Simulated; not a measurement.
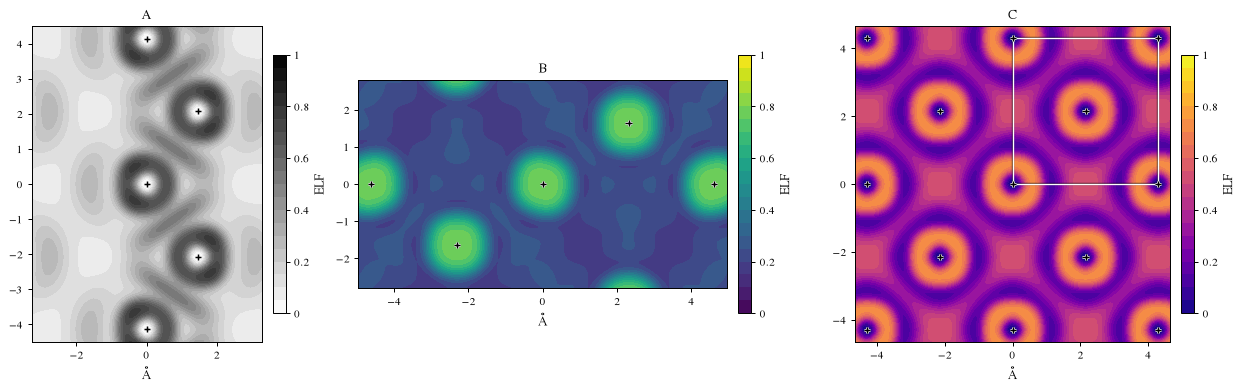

The electron localisation function of 3 systems, each on a plane through atoms (crosses mark nuclei in the plane).

These are results of DFT, revPBE, plane waves (420 eV) with PAW, scalar-relativistic, not measurements.

System 1: W, the (101) plane of the conventional cell. Space group Fd-3m; set up as W, diamond; a generated structure, not necessarily the stable one; a base cell at its own volume.

System 2: Ta, the (001) plane of the conventional cell. Space group Fm-3m; set up as Ta, fcc; a generated structure, not necessarily the stable one; changed on purpose from its base cell (volume × 1.04); computed pressure about −7 GPa in this cell; computed without spin polarisation.

System 3: Rh, the (110) plane of the conventional cell. Space group P6₃/mmc; set up as Rh, dhcp; a generated structure, not necessarily the stable one; changed on purpose from its base cell (volume × 1.12); computed pressure about −20 GPa in this cell; computed without spin polarisation.

```cif
data_structure
_symmetry_space_group_name_H-M 'P 1'
_symmetry_Int_Tables_number 1
_cell_length_a 2.8294
_cell_length_b 2.8294
_cell_length_c 9.2270
_cell_angle_alpha 90.000
_cell_angle_beta 90.000
_cell_angle_gamma 120.000
_cell_volume 63.97
loop_
_atom_site_label
_atom_site_type_symbol
_atom_site_fract_x
_atom_site_fract_y
_atom_site_fract_z
_atom_site_occupancy
Rh1 Rh 0.00000 0.00000 0.00000 1
Rh2 Rh 0.00000 0.00000 0.50000 1
Rh3 Rh 0.33333 0.66667 0.25000 1
Rh4 Rh 0.66667 0.33333 0.75000 1
```

**Match each panel to its system.**

Panel A is system 1, W: the plane holds W. W–W (2.54 Å): the ELF reaches about 0.55 near the midpoint. Panel B is system 3, Rh: the plane holds Rh. Rh–Rh (2.83 Å): the ELF is about 0.25 at the midpoint: no shared electron pair shows on this line. Panel C is system 2, Ta: the plane holds Ta. Ta–Ta (3.04 Å): the ELF is about 0.30 at the midpoint.

Time and hardware: 3 timed runs behind this (revPBE equation of state) needed 0.99 to 6.6 s of wall time each, on 2 threads of Arm Neoverse V1 or Arm Neoverse V2. The hosts were shared, and the program was a development build.
